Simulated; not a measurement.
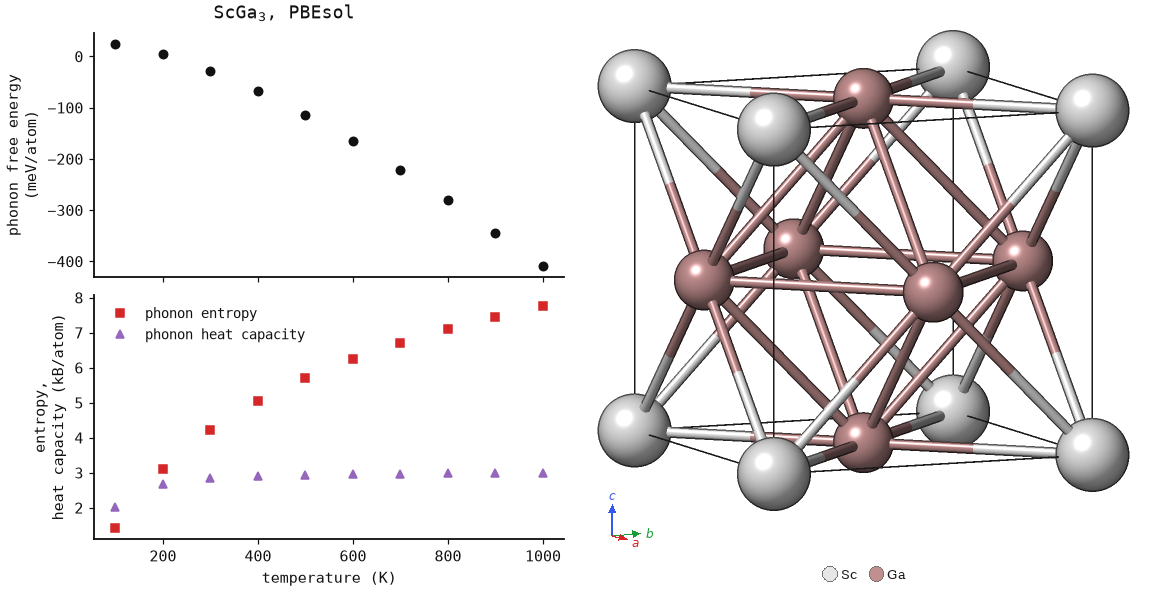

Plotted: phonon free energy, phonon entropy and phonon heat capacity against temperature for ScGa₃, space group Pm-3m (No. 221) (cell built by us, not taken from a database). The conventional cell is drawn beside the plot.

Cell as given: a = 4.054 Å, b = 4.054 Å, c = 4.054 Å, α = 90.00°, β = 90.00°, γ = 90.00°; 4 atoms.

Method: plane-wave density functional theory, PAW datasets, Gaussian smearing 0.15 eV: harmonic lattice thermodynamics at fixed volume from displacements in the supercell given; kB is Boltzmann's constant. Level: PBEsol, no spin polarisation.

```
            setting      value
            PAW set     soft_2
        wave cutoff     420 eV
       symmetry use   detected
k mesh of unit cell      8×8×8
          supercell  (2, 2, 2)
```

Question: Read off the course of the phonon free energy.

Answer: It falls from 24 meV/atom at temperature 100 K to −409 meV/atom at 1000 K.

Question: How does the phonon entropy vary with temperature?

Answer: It rises from 1.422 kB/atom at temperature 100 K to 7.765 kB/atom at 1000 K.

Keep in mind: a metal or a gap under 0.1 eV, low and unstable modes depend on mesh and smearing.

The computed values:

| temperature (K) | phonon free energy (meV/atom) | phonon entropy (kB/atom) | phonon heat capacity (kB/atom) |
| --- | --- | --- | --- |
| 100 | 24 | 1.422 | 2.034 |
| 200 | 4 | 3.092 | 2.691 |
| 300 | −28 | 4.221 | 2.855 |
| 400 | −68 | 5.052 | 2.917 |
| 500 | −114 | 5.706 | 2.946 |
| 600 | −166 | 6.245 | 2.962 |
| 700 | −222 | 6.702 | 2.972 |
| 800 | −281 | 7.099 | 2.979 |
| 900 | −344 | 7.451 | 2.983 |
| 1000 | −409 | 7.765 | 2.986 |

Cost: the PBEsol phonon run behind this took 3.5 min (wall time) on 4 threads of Arm Neoverse V1, with a peak memory of 4 GiB. Command: `dft run input.yaml --threads 4 --pin off --max-ram 8192MiB --backend cpu --events-out ev --progress --plain --runs-dir out`. The host was shared, and the program was a development build.
